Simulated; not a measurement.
Band-structure calculation of Al$_{3}$InAs$_{4}$ (part 2 of 2)

Continued. System: Al$_{3}$InAs$_{4}$ (P-4m2, 8 atoms in the cell). Method: DFT, PBE, plane waves, PAW, no spin polarisation; cutoff 420 eV, 6×6×2 k-mesh, Fermi–Dirac smearing of 0.02 eV. The structure was built on a prototype by a generator; it need not be a known phase. The geometry comes from this level: r2SCAN.

Geometry of the input (Å; fractional positions):
```
4.0870  0.0000  0.0000
0.0000  4.0870  0.0000
0.0000  0.0000  11.5715
Al 0.0000  0.0000  0.7589
As 0.0000  0.5000  0.8795
Al 0.5000  0.5000  0.0000
As 0.5000  0.0000  0.1205
Al 0.0000  0.0000  0.2411
As 0.0000  0.5000  0.3596
In 0.5000  0.5000  0.5000
As 0.5000  0.0000  0.6404
```

**File rho_z.tsv, continued**
```
8.678592	1.227269e-1
8.823236	1.204163e-1
8.967879	1.263541e-1
9.112522	1.404153e-1
9.257165	1.622040e-1
9.401808	1.941606e-1
9.546452	2.519907e-1
9.691095	3.732350e-1
9.835738	5.941244e-1
9.980381	8.764945e-1
10.125024	1.070838e0
10.269668	1.034712e0
10.414311	7.965012e-1
10.558954	5.206164e-1
10.703597	3.292194e-1
10.848240	2.308848e-1
10.992884	1.832871e-1
11.137527	1.549081e-1
11.282170	1.351238e-1
11.426813	1.230444e-1
```

**File v_z.tsv**
```
# z_ang	v_es[eV]	v_tot[eV]
# format = dft-planar-average/11
# xc	pbe
# density_cutoff_ev	1680
# datasets	Al=:simpson_from_first_knot:soft	As=:simpson_from_first_knot:soft	In=:simpson_from_first_knot:soft
# lattice	4.086993457	0.000000000	0.000000000
# lattice	0.000000000	4.086993457	0.000000000
# lattice	0.000000000	0.000000000	11.571456499
# sites	8
# site	13	0.000000000	0.000000000	8.781061863
# site	33	0.000000000	2.043496728	10.176626097
# site	13	2.043496728	2.043496728	0.000000000
# site	33	2.043496728	0.000000000	1.394830402
# site	13	0.000000000	0.000000000	2.790394635
# site	33	0.000000000	2.043496728	4.161279573
# site	49	2.043496728	2.043496728	5.785728249
# site	33	2.043496728	0.000000000	7.410176926
0.000000	5.630087e0	-2.987186e0
0.144643	5.573114e0	-3.036247e0
0.289286	5.408381e0	-3.179940e0
0.433930	5.088663e0	-3.470532e0
0.578573	4.705668e0	-3.871013e0
0.723216	4.609940e0	-4.115794e0
0.867859	4.970795e0	-4.008943e0
1.012502	5.598079e0	-3.623330e0
1.157146	6.221399e0	-3.174939e0
1.301789	6.636425e0	-2.852656e0
1.446432	6.693688e0	-2.806617e0
1.591075	6.369915e0	-3.062265e0
1.735718	5.787964e0	-3.492134e0
1.880362	5.137674e0	-3.918389e0
2.025005	4.671097e0	-4.124949e0
2.169648	4.632840e0	-3.975542e0
2.314291	4.967991e0	-3.594118e0
2.458935	5.326274e0	-3.264938e0
2.603578	5.524225e0	-3.097823e0
2.748221	5.604528e0	-3.035978e0
2.892864	5.568317e0	-3.075615e0
3.037507	5.418068e0	-3.214856e0
3.182151	5.103875e0	-3.504799e0
3.326794	4.680316e0	-3.921499e0
3.471437	4.508340e0	-4.191239e0
3.616080	4.835838e0	-4.088222e0
3.760723	5.503698e0	-3.653422e0
3.905367	6.205566e0	-3.113889e0
4.050010	6.720654e0	-2.676852e0
4.194653	6.901921e0	-2.493223e0
4.339296	6.711784e0	-2.609399e0
4.483939	6.265474e0	-2.910090e0
4.628583	5.776524e0	-3.208342e0
4.773226	5.419399e0	-3.404815e0
4.917869	5.114718e0	-3.666227e0
5.062512	4.682748e0	-4.216767e0
5.207155	3.988770e0	-5.167440e0
5.351799	3.138507e0	-6.316603e0
5.496442	2.427024e0	-7.281940e0
5.641085	1.985955e0	-7.885589e0
5.785728	1.840755e0	-8.085586e0
5.930371	1.985955e0	-7.885589e0
6.075015	2.427024e0	-7.281940e0
6.219658	3.138507e0	-6.316603e0
6.364301	3.988770e0	-5.167440e0
6.508944	4.682748e0	-4.216767e0
6.653587	5.114718e0	-3.666227e0
6.798231	5.419399e0	-3.404815e0
6.942874	5.776524e0	-3.208342e0
7.087517	6.265474e0	-2.910090e0
7.232160	6.711784e0	-2.609399e0
7.376804	6.901921e0	-2.493223e0
7.521447	6.720654e0	-2.676852e0
7.666090	6.205566e0	-3.113889e0
7.810733	5.503698e0	-3.653422e0
7.955376	4.835838e0	-4.088222e0
8.100020	4.508340e0	-4.191239e0
8.244663	4.680316e0	-3.921499e0
8.389306	5.103875e0	-3.504799e0
8.533949	5.418068e0	-3.214856e0
8.678592	5.568317e0	-3.075615e0
8.823236	5.604528e0	-3.035978e0
8.967879	5.524225e0	-3.097823e0
9.112522	5.326274e0	-3.264938e0
9.257165	4.967991e0	-3.594118e0
9.401808	4.632840e0	-3.975542e0
9.546452	4.671097e0	-4.124949e0
9.691095	5.137674e0	-3.918389e0
9.835738	5.787964e0	-3.492134e0
9.980381	6.369915e0	-3.062265e0
10.125024	6.693688e0	-2.806617e0
10.269668	6.636425e0	-2.852656e0
10.414311	6.221399e0	-3.174939e0
10.558954	5.598079e0	-3.623330e0
10.703597	4.970795e0	-4.008943e0
10.848240	4.609940e0	-4.115794e0
10.992884	4.705668e0	-3.871013e0
11.137527	5.088663e0	-3.470532e0
11.282170	5.408381e0	-3.179940e0
11.426813	5.573114e0	-3.036247e0
```

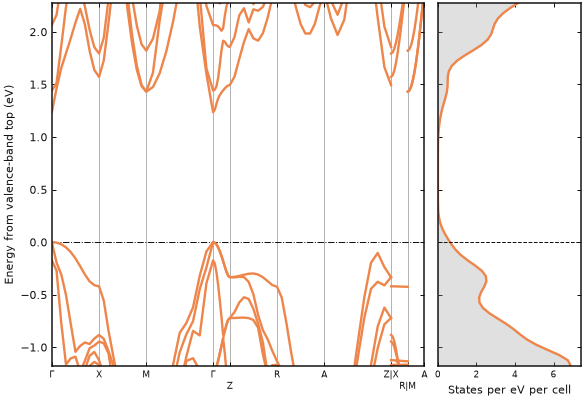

*Band structure along Γ–X–M–Γ–Z–R–A–Z|X–R|M–A and density of states (the curve is built from the levels of the k mesh with Gaussians 0.3 eV wide, which also blur the band edges), with energies from the valence-band top.*

There is a gap of 1.24 eV on this path, direct, at Γ.

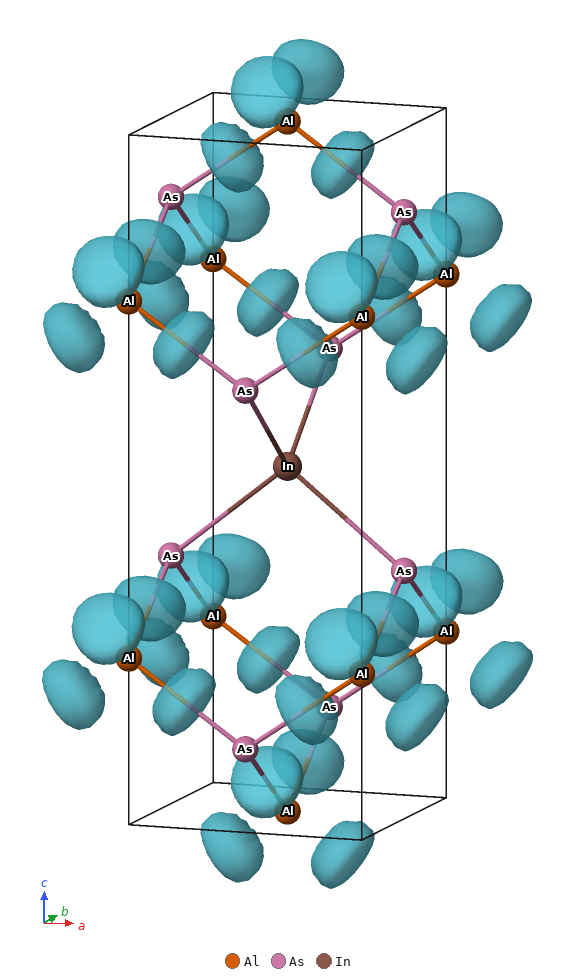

*Isosurface of the ELF at 0.8 (cyan), seen slightly off an axis. Core shells and regions of very low density are left out. Sticks mark near contacts. The outline is the cell set on symmetry axes.*

Values along some short contacts: Al–As (2.46 Å): the ELF peaks at about 0.90 between the atoms (a shared electron pair). In–As (2.61 Å): the ELF is about 0.55 at the midpoint. The fields are those of the smooth PAW valence density.

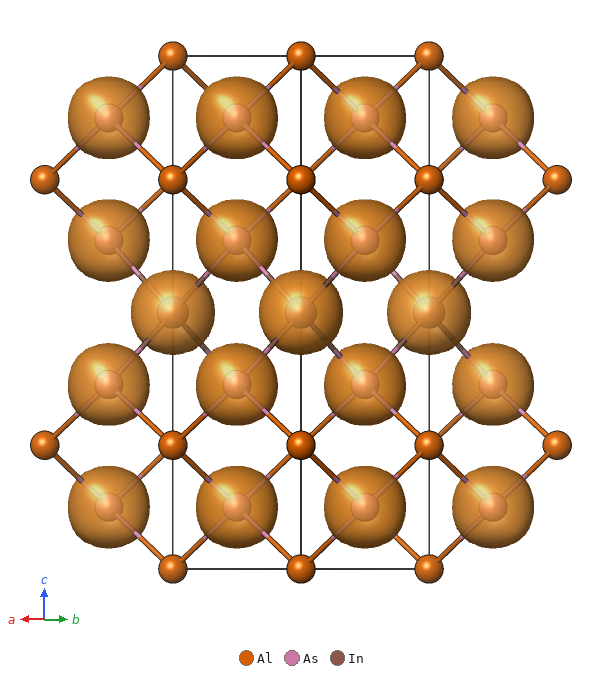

*Isosurface of the valence pseudo-density at 0.6 e/Å³ (orange), seen along [110]. Sticks mark near contacts. The outline is the cell set on symmetry axes.*

At this value the density breaks into separate islands; it holds about 70 % of the electrons treated as valence (semicore included). It is pinched off along the Al–As (2.46 Å) and In–As (2.61 Å) contacts. On the grid the lowest density along these lines, outside the cores, is 0.34 e/Å³ (Al–As, 2.46 Å) and 0.42 e/Å³ (In–As, 2.61 Å).

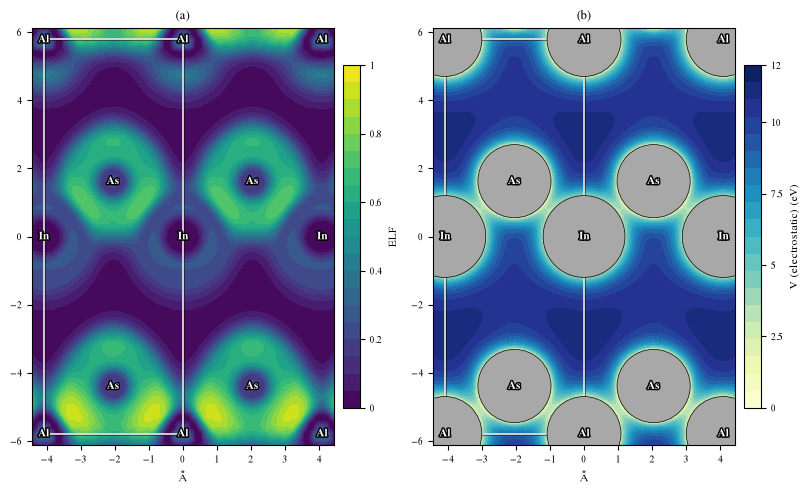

*(a) ELF; (b) electrostatic potential (local pseudopotential plus Hartree) felt by an electron on the (100) plane of the conventional cell. Grey discs, where drawn, cover atomic cores.*

In–As (2.61 Å): the ELF is about 0.55 at the midpoint. Outside the cores the potential energy rises away from the atoms and is highest about 2.4 Å from the nearest atoms; outside the discs it spans about 11 eV, and its zero is arbitrary.

**Summary**

| quantity | value |
| --- | --- |
| outcome | converged |
| space group (tolerance 0.01 Å) | P-4m2 (115) |
| electrons treated | 82 |
| free energy | −26638.1596 eV |
| Fermi energy | 7.368 eV |
| gap on the k-point mesh | 1.24 eV |
| pressure | 1.93 GPa |
| largest force (length of the vector) | 0.050 eV/Å |
| hardware | 4 threads of Arm Neoverse V1, 24 GiB of memory available, shared host |
| wall time | 19 s (CPU time 75 s) |
| peak memory | 0.78 GiB |
